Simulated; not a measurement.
## Run report: AlP, Wannier-function calculation

System: AlP (F-43m, 2 atoms in the cell).
Method: maximally localised Wannier functions of PBE bands, plane waves, PAW, no spin polarisation.

The structure was built on a prototype by a generator. The geometry comes from this level: r2SCAN. It belongs to a series of runs on one base structure; here: anion p. Figures and captions count atoms from 1; the log counts them from 0 in places.

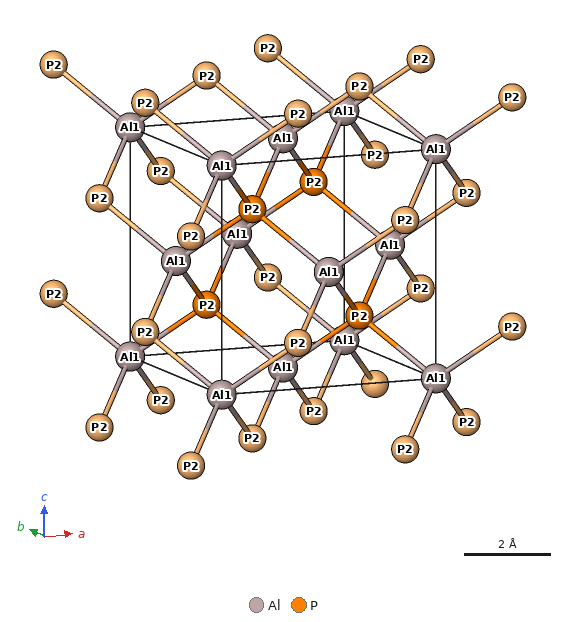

The input geometry (ball-and-stick view of the cell 4 times as large as that of the calculation, set on its symmetry axes, seen slightly off an axis; neighbours outside the cell are drawn fainter; atoms are numbered from 1 in the order of the input). An atom can appear more than once, as a periodic image. Near neighbours in the periodic cell (some may lie outside the picture): Al has 4 P at 2.37 Å; P has 4 Al at 2.37 Å.

**The input**
```yaml
crystal:
  lattice:
    - [0.0, 2.7392572093, 2.7392572093]
    - [2.7392572093, 0.0, 2.7392572093]
    - [2.7392572093, 2.7392572093, 0.0]
  atoms:
    - { symbol: Al, position: [0.0, 0.0, 0.0] }
    - { symbol: P, position: [0.25, 0.25, 0.25] }
kpoints:
  mp_grid: { grid: [6, 6, 6] }
  band_path:
    path:
      - [[0.0, 0.0, 0.0], [-0.5, -0.5, -4.840198522671e-17], [-0.375, -0.375, 0.25]]
      - [[-0.375, -3.28076096366e-17, 0.375], [0.0, 0.0, 0.0], [-4.107724114287e-17, -5.737744682164e-18, 0.5], [-0.5, -0.25, 0.25], [-0.5, -0.5, -4.840198522671e-17]]
    npoints: 10
hamiltonian:
  xc: pbe
scf:
  occupations: { method: fixed }
  n_extra_bands: 6
output:
  forces: false
  stress: false
  eigenvalues: true
  wannier:
    kmesh: [6, 6, 6]
    projections: [{ species: P, l: p, shell: 3 }]
    minimise: true
    write_hr: true
    conv_tol: 1.0e-08
    max_iter: 3000
  write_density: true
  write_potential: true
  elf: true
  volumetric_format: npy
```

**File wannier.win**
```
! dft wannier90 interface
! projections by site (counted from 0) and shell: 1 3P
! states of the run's bands (counted from 1): 2-4
! their least projectability: 0.6903
num_bands = 3
num_wann  = 3
num_iter  = 2000
conv_tol = 1e-8
conv_window = 5
guiding_centres = true
write_hr = true

begin unit_cell_cart
Ang
                      0.0             2.7392572093             2.7392572093
             2.7392572093                      0.0             2.7392572093
             2.7392572093             2.7392572093                      0.0
end unit_cell_cart

begin atoms_frac
Al                       0.0                      0.0                      0.0
P                       0.25                     0.25                     0.25
end atoms_frac

mp_grid = 6 6 6
```

Run as:
```bash
dft run input.yaml --threads 4 --pin off --max-ram 3686MiB --backend cpu --events-out ev --progress --plain --runs-dir out
```

**What the program printed**
```
scf.n_extra_bands = 6 over 4 filled bands (N_el = 8.0): the run solves 10 bands
Engine: dft, aarch64-unknown-linux-gnu
Pseudopotentials: kind: paw
Pseudopotential: Al, paw, valence charge 3, recommended cutoff 420 eV (normal), Al.paw
Pseudopotential: P, paw, valence charge 5, recommended cutoff 420 eV (normal), P.paw
Functional definition: PBE
  parameter kappa = 0.804
  parameter beta = 0.06672455060314922
  exchange = pbe_x(kappa = kappa, mu = beta*pi^2/3)
  correlation = pbe_c(beta = beta)
Crystal: 2 atoms, lattice volume = 41.108 Å³
Basis set: ecut = 420 eV, 821 PW (Γ)
Bands: 10, of which v1, the nominal top of the filled ones, is band 4 counted from 1 (3 counted from 0)
Symmetry: 24 space group operations
Space group: F-43m (ITA 216), of the structure as read, at distance tolerance 3.5e-5 Å
k-points: 16 of 216 (time reversal used)
Non-local potential: Al, projectors of the file, l = 0: 2, l = 1: 2, l = 2: 1
Non-local potential: P, projectors of the file, l = 0: 2, l = 1: 2, l = 2: 2
PAW form: soft (Blöchl's): semilocal exchange-correlation on the pseudo side does not see the compensation charge
PAW one-centre angular grid: Al, 110 points (default); XC on 64 Gauss nodes
PAW one-centre angular grid: P, 110 points (default); XC on 64 Gauss nodes
Initial density: superposition of atomic densities (neutral atoms: chi_scale 0, normalization atom), corrected by the library's trained network
Initial wavefunctions: pseudopotential atomic-orbital guess
Functional: x = pbe(κ = 0.804, μ = 0.2195149727645171), c = pbe(β = 0.06672455060314922)
SCF iter   1: F=—  HF=-1294.433176 eV  |F-HF|=—  |Δ(HF+E_count)|=         —  Δρ=1.07e-3  dr2=7.56e-4  ethr=1.77e-3  ⟨swp⟩=5.4  Hψ=1034  notcnv=0  defer=60
preconditioner: auto → none  [insulator: Δε(μ)=1.586 eV  Ē_g=11.443 eV  n_scr=8 (ndim 8)  ℏωp=16.4 eV  f_vac=0.000  ε∞_Penn≈3.0]
SCF iter   2: F=—  HF=-1294.432940 eV  |F-HF|=—  |Δ(HF+E_count)|=   2.36e-4  Δρ=3.43e-4  dr2=3.75e-5  ethr=9.45e-6  ⟨swp⟩=2.8  Hψ=387  notcnv=0  defer=63
SCF iter   3: F=—  HF=-1294.432990 eV  |F-HF|=—  |Δ(HF+E_count)|=   4.99e-5  Δρ=1.38e-4  dr2=4.63e-6  ethr=4.69e-7  ⟨swp⟩=2.1  Hψ=195  notcnv=0  defer=59
SCF iter   4: F=—  HF=-1294.432999 eV  |F-HF|=—  |Δ(HF+E_count)|=   8.27e-6  Δρ=2.79e-5  dr2=5.26e-7  ethr=5.79e-8  ⟨swp⟩=2.2  Hψ=198  notcnv=0  defer=61
iter 5 did not close the SCF: its close was put off for the readings that it lacked (scf_convergence_deferred on its scf_iter line)
SCF iter   5: F=-1294.432998 eV  HF=-1294.432998 eV  |F-HF|=1.21e-9  |Δ(HF+E_count)|=   2.05e-7  Δρ=1.81e-6  dr2=1.18e-9  ethr=6.58e-9  ⟨swp⟩=2.5  Hψ=191  notcnv=0  defer=60
SCF iter   6: F=-1294.432998 eV  HF=-1294.432998 eV  |F-HF|=4.29e-10  |Δ(HF+E_count)|=  9.83e-10  Δρ=1.23e-6  dr2=8.91e-10  ethr=1.47e-11  ⟨swp⟩=6.9  Hψ=1213  notcnv=0
SCF 1 converged in 6 iterations: F = -1294.432998 eV  dr2 = 8.91e-10
  greatest PAW one-centre occupation: 0.780 electrons in one spin orbital (limit 2), on the P atom at site 1 (counted from 0), in its partial waves of l = 0
NSCF: frozen V_eff on 62 k-points
NSCF: frozen V_eff on 19 k-points
the Wannier pass solved 19 of the 216 points of its mesh, and has the states at the others by symmetry: states obtained by the crystal's operations at points that were solved too leave a residual of 2.08e-13 eV (read by the count's bands and the next), within 6.67e-6 eV
SCF converged after 6 iterations
Free energy (F): -1294.432998 eV
Harris-Foulkes:  -1294.432998 eV  (|F-HF|=4.29e-10)
Internal energy: -1294.432998 eV  (E = F + TS)
E sigma→0 (E₀):  -1294.432998 eV
Fermi energy:    4.951956 eV
--- Per-component energies (eV) ---
  E_band       = 4.290813
  E_kinetic    = 93.661490
  E_local      = -83.009376  (includes V_loc(G=0)·N_el)
  E_nonlocal   = 44.567003
  E_hartree    = 25.202189
  E_xc         = -101.480110
  E_vxc        = -89.983462  (∫ρ·V_xc dr)
  E_paw        = -1036.893935  (= ΣΔE_a)
  E_vpaw       = -11.349067  (= ΣTr[D̂ρ^β])
  E_aug_tail   = 0.000001  (compensation charges beyond the density's cutoff)
  E_ewald      = -236.480259
  E_smearing   = -0.000000  (= −TS)
  E_closure    = -0.000000  (closes the sum)
  Σ components = -1294.432998   (vs F -1294.432998, Δ=0.00e0)
--- Band table (eV; the first three rows and the last of 16) ---
  k-point 0: bands = ["-6.4904", "4.9520", "4.9520", "4.9520", "8.1721", "9.4982", "9.4982", "9.4982", "13.7301", "13.7301"]
  k-point 1: bands = ["-6.1910", "3.0903", "4.7124", "4.7124", "8.5322", "9.9274", "9.9274", "10.5589", "13.1062", "13.1062"]
  k-point 2: bands = ["-5.4130", "0.6484", "4.3447", "4.3447", "7.9681", "9.9851", "9.9851", "12.8308", "14.0246", "14.0246"]
  k-point 15: bands = ["-4.1486", "-0.0575", "2.0804", "2.3210", "8.2700", "9.2472", "12.5581", "12.8991", "16.1081", "16.7828"]
Wannier search: line search 1 of at most 3000: gauge-dependent spread (as the search counts it) 0.5696467 Å², largest recent change 4.3e-2 Å² and fall left 4.0e-5 Å² against conv_tol 1.0e-8 Å², 0 stops escaped
```

**File rho_z.tsv**
```
# z_ang	rho[e/angstrom^3]
# format = dft-planar-average/11
# lattice	0.000000000	2.739257209	2.739257209
# lattice	2.739257209	0.000000000	2.739257209
# lattice	2.739257209	2.739257209	0.000000000
# sites	2
# site	13	0.000000000	0.000000000	0.000000000
# site	15	1.369628605	1.369628605	1.369628605
0.000000	2.226966e-1
0.143478	2.570452e-1
0.286955	2.860227e-1
0.430433	3.049709e-1
0.573910	3.120371e-1
0.717388	3.085546e-1
0.860865	2.975539e-1
1.004343	2.824397e-1
1.147821	2.665128e-1
1.291298	2.519099e-1
1.434776	2.381425e-1
1.578253	2.225756e-1
1.721731	2.031222e-1
1.865209	1.804282e-1
2.008686	1.573804e-1
2.152164	1.369206e-1
2.295641	1.206727e-1
2.439119	1.090064e-1
2.582596	1.015523e-1
2.726074	9.770691e-2
2.869552	9.698849e-2
3.013029	9.929413e-2
3.156507	1.052448e-1
3.299984	1.161759e-1
3.443462	1.334751e-1
3.586940	1.577438e-1
3.730417	1.882530e-1
```

**File v_z.tsv**
```
# z_ang	v_es[eV]	v_tot[eV]
# format = dft-planar-average/11
# xc	pbe
# density_cutoff_ev	1680
# datasets	Al=:simpson_from_first_knot:soft	P=:simpson_from_first_knot:soft
# lattice	0.000000000	2.739257209	2.739257209
# lattice	2.739257209	0.000000000	2.739257209
# lattice	2.739257209	2.739257209	0.000000000
# sites	2
# site	13	0.000000000	0.000000000	0.000000000
# site	15	1.369628605	1.369628605	1.369628605
0.000000	1.007175e0	-9.523773e0
0.143478	-1.144248e-1	-1.097925e1
0.286955	-1.513340e0	-1.258156e1
0.430433	-2.940369e0	-1.408486e1
0.573910	-4.068901e0	-1.519137e1
0.717388	-4.632730e0	-1.567036e1
0.860865	-4.529498e0	-1.544666e1
1.004343	-3.835938e0	-1.457114e1
1.147821	-2.706588e0	-1.314676e1
1.291298	-1.249445e0	-1.128746e1
1.434776	4.895277e-1	-9.090915e0
1.578253	2.408539e0	-6.719256e0
1.721731	4.284810e0	-4.407935e0
1.865209	5.854271e0	-2.403358e0
2.008686	6.944859e0	-9.101392e-1
2.152164	7.561758e0	5.190474e-2
2.295641	7.821368e0	5.859101e-1
2.439119	7.789595e0	7.251346e-1
2.582596	7.479331e0	4.913194e-1
2.726074	6.882740e0	-1.308643e-1
2.869552	6.025635e0	-1.112145e0
3.013029	5.041985e0	-2.269548e0
3.156507	4.121367e0	-3.505527e0
3.299984	3.386397e0	-4.793598e0
3.443462	2.825175e0	-6.019133e0
3.586940	2.333270e0	-7.153621e0
3.730417	1.783129e0	-8.282380e0
```

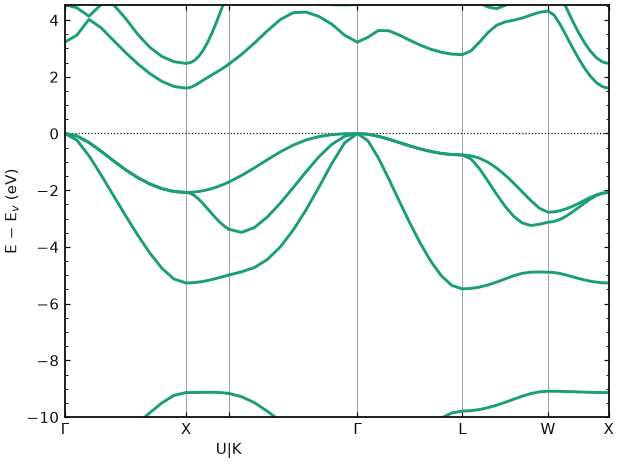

Band structure along Γ–X–U|K–Γ–L–W–X, with energies from the valence-band top. There is a gap of 1.60 eV on this path, indirect, from Γ to X.

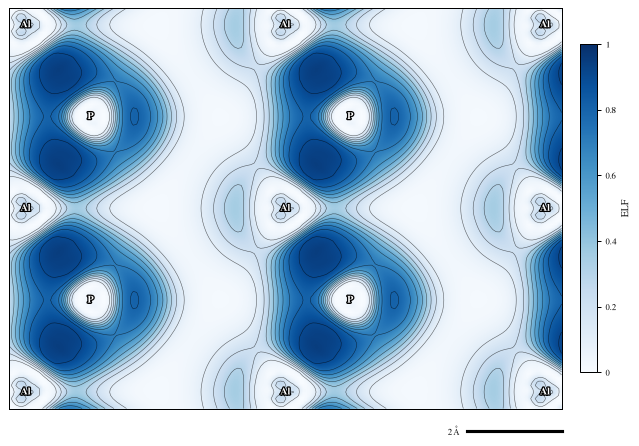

Electron localisation function on the (101) plane of the conventional cell. Al–P (2.37 Å): the ELF peaks at about 0.95 between the atoms, which marks a covalent bond. In a PAW calculation such maps are meaningful between the atoms, not at the nuclei.

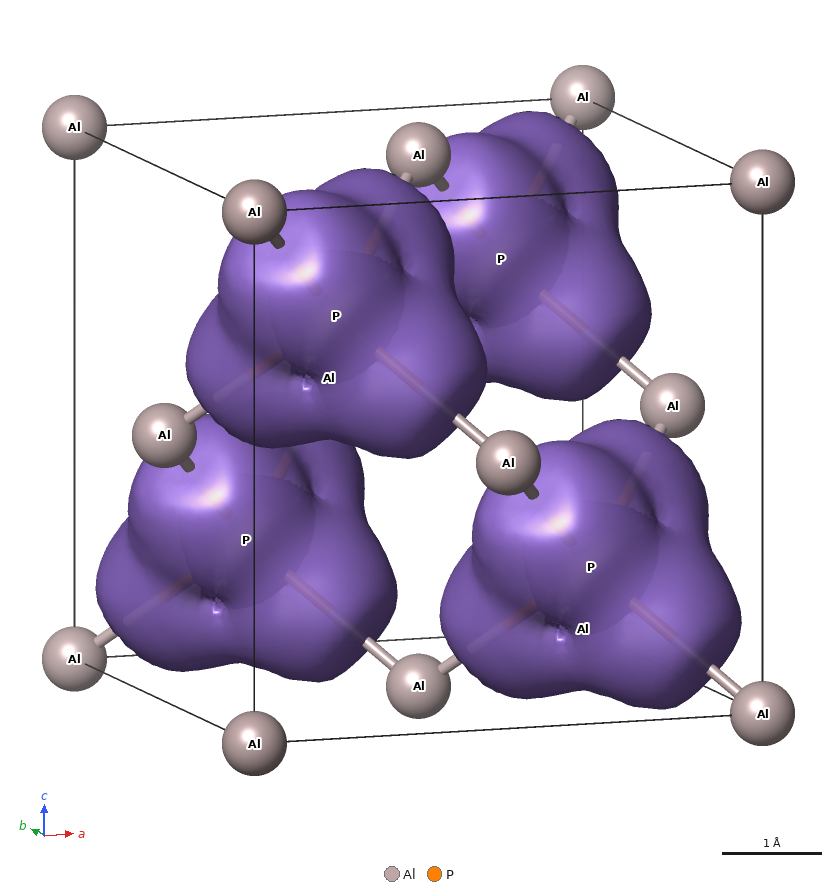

Isosurface of the ELF at 0.7 (purple), seen slightly off an axis. Core shells and regions of very low density are left out. Sticks mark near contacts. The outline is the cell set on symmetry axes. Values along the shortest contacts: Al–P (2.37 Å): the ELF peaks at about 0.95 between the atoms (localised, shared-pair bonding).

**Summary**

| quantity | value |
| --- | --- |
| outcome | converged |
| space group (tolerance 0.01 Å) | F-43m (216) |
| electrons treated | 8 |
| free energy | −1294.4330 eV |
| total spread of the Wannier functions | 7.983 Å² |
| Fermi energy | 4.952 eV |
| gap on the k-point mesh | 1.60 eV |
| hardware | 4 threads of Arm Neoverse V1, 24 GiB of memory available, shared host |
| wall time | 0.99 s (CPU time 3.1 s) |
| peak memory | 0.27 GiB |
